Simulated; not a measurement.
System: HfCdO₃.

Input file:

```
crystal:
  lattice:
    - [4.0608228396, 0.0, 0.0]
    - [0.0, 4.0608228396, 0.0]
    - [0.0, 0.0, 4.0608228396]
  atoms:
    - { symbol: Cd, position: [0.0, 0.0, 0.0] }
    - { symbol: Hf, position: [0.5, 0.5, 0.5] }
    - { symbol: O, position: [0.5, 0.5, 0.0] }
    - { symbol: O, position: [0.5, 0.0, 0.5] }
    - { symbol: O, position: [0.0, 0.5, 0.5] }
kpoints:
  mp_grid: { grid: [8, 8, 8] }
  band_path:
    path: [[0.0, 0.0, 0.0], [0.0, 0.5, 0.0], [0.5, 0.5, 0.0], [0.5, 0.5, 0.5]]
    npoints: 1
hamiltonian:
  xc: r2scan
  dispersion: rvv10
scf:
  occupations: { method: fermi_dirac, width: 0.03 }
  n_extra_bands: 5
output:
  forces: true
  stress: true
  eigenvalues: true
  write_density: true
  write_potential: true
  elf: true
  volumetric_format: npy
```

Command:

```sh
dft run input.yaml --threads 2 --pin off --max-ram 2211MiB --backend cpu --events-out ev --progress --plain --runs-dir out
```

Below, planes, directions and counts refer to the conventional cell (a = 4.06 Å, b = 4.06 Å, c = 4.06 Å, α = 90.00°, β = 90.00°, γ = 90.00°).

Space group Pm-3m; started from the cubic perovskite prototype, which need not be the ambient phase.

Level of theory: DFT, r2SCAN+rVV10, plane waves, PAW.

> Predict the valence pseudo-density and electron localisation function between the atoms.

Hf–O (2.03 Å): ρ is about 0.87 e/Å³ halfway; the ELF peaks at about 0.85 in the valence shell of O, 0.6 Å from its nucleus, and drops to about 0.15 between the two atoms: no shared electron pair shows on this line.
Cd–O (2.87 Å): ρ at the midpoint is about 0.12 e/Å³; the ELF is about 0.05 at the midpoint; no localised pair shows between them.

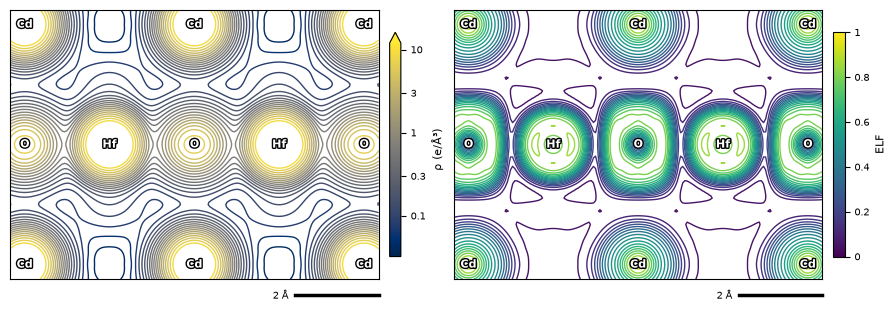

Computed valence pseudo-density and electron localisation function on the (101) plane of the conventional cell, in this order. 

In a PAW calculation such maps are meaningful between the atoms, not at the nuclei.

Run time: the r2SCAN+rVV10 single point behind this (5 atoms in its input) took 11 s on 2 threads of Arm Neoverse V1, with a peak memory of 0.63 GiB. The host was shared, so the time is rough. The program was a development build.
